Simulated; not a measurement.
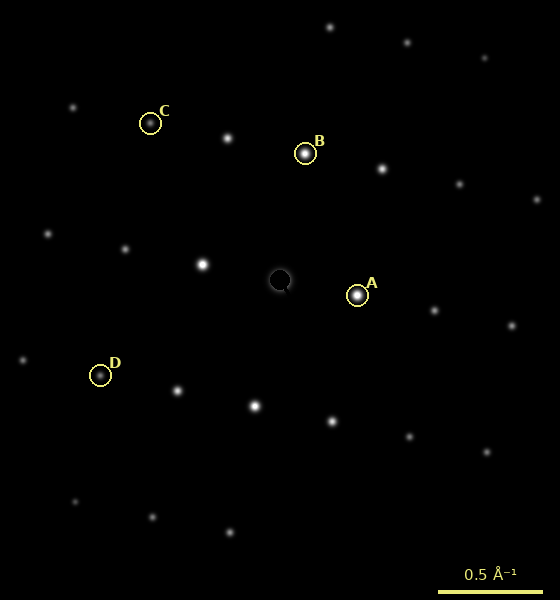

Kinematic zone-axis pattern, calculated for 120 keV electrons with B = 1 Å². The zone axis points towards the electron source and the pattern is seen from the source side.

The sample is CuO, space group F-43m (No. 216), a = 4.56 Å. Structure: the end point of a relaxation with the program, DFT, PAW plane waves, pbe+U, spin-orbit; the starting structure was generated, so it need not be a known form of this composition.

Spot A is indexed -1 1 1 and spot B 0 -2 2.

### Index the other marked spots.

C = −2A + B = 2 -4 0 (d = 1.019 Å). D = −2A − B = 2 0 -4 (d = 1.019 Å).

### Find the zone axis.

The cross product of A and B is parallel to [211]; every spot obeys hu + kv + lw = 0.

### What are the spacings of A and B and the angle between them?

d(A) = 2.631 Å, d(B) = 1.611 Å, and the angle is 90.0°.

The run behind this (2 atoms in its input) took 4.8 min of wall time on 2 threads of AMD EPYC 7R43 (Zen 3), with a peak memory of 0.76 GiB. The host was shared with other jobs. The program was a development build.
